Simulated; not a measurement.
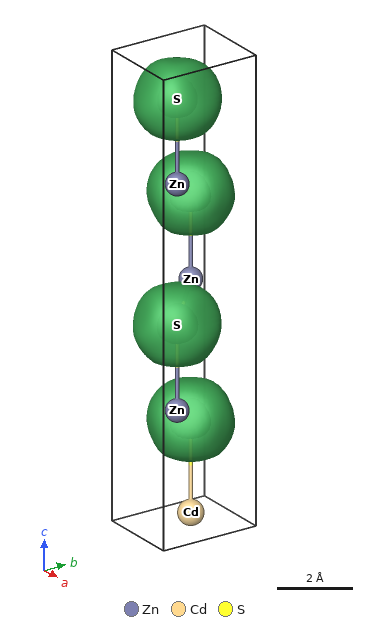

Figure 1: Zn$_{3}$CdS$_{4}$. Isosurface of the ELF at 0.7 (green), seen slightly off an axis. Core shells and regions of very low density are left out. Sticks mark near contacts.

Space group P3m1; a generated structure, not necessarily the stable one.

Computed with an electronic-structure code, DFT PBE, scalar-relativistic, plane waves, PAW.

Identify the bonds, lone pairs and shells in this picture.

The ELF exceeds this value in four regions wrapped around S (the valence shell of each), counted in one cell of 8 atoms. Regions shared between cells count once.

Values along the shortest contacts:
Zn–S (2.35 Å): the ELF peaks at about 0.90 in the valence shell of S, 0.9 Å from its nucleus, and is about 0.55 at the midpoint. Cd–S (2.50 Å): the ELF peaks at about 0.90 in the valence shell of S, 0.8 Å from its nucleus, and is about 0.30 at the midpoint.

Does the calculation give a band gap?

It is gapped, with a Kohn–Sham gap of 1.5 eV on the k-point mesh (the band edges may lie off the mesh, which would make the gap smaller).

Time and hardware: the PBE cell relaxation behind this (8 atoms in its input) took 2.1 min (wall time) on one thread of Intel Xeon Platinum 8259CL (Skylake/Cascade Lake), with a peak memory of 0.6 GiB. The host was shared with other jobs. The program was a development build.
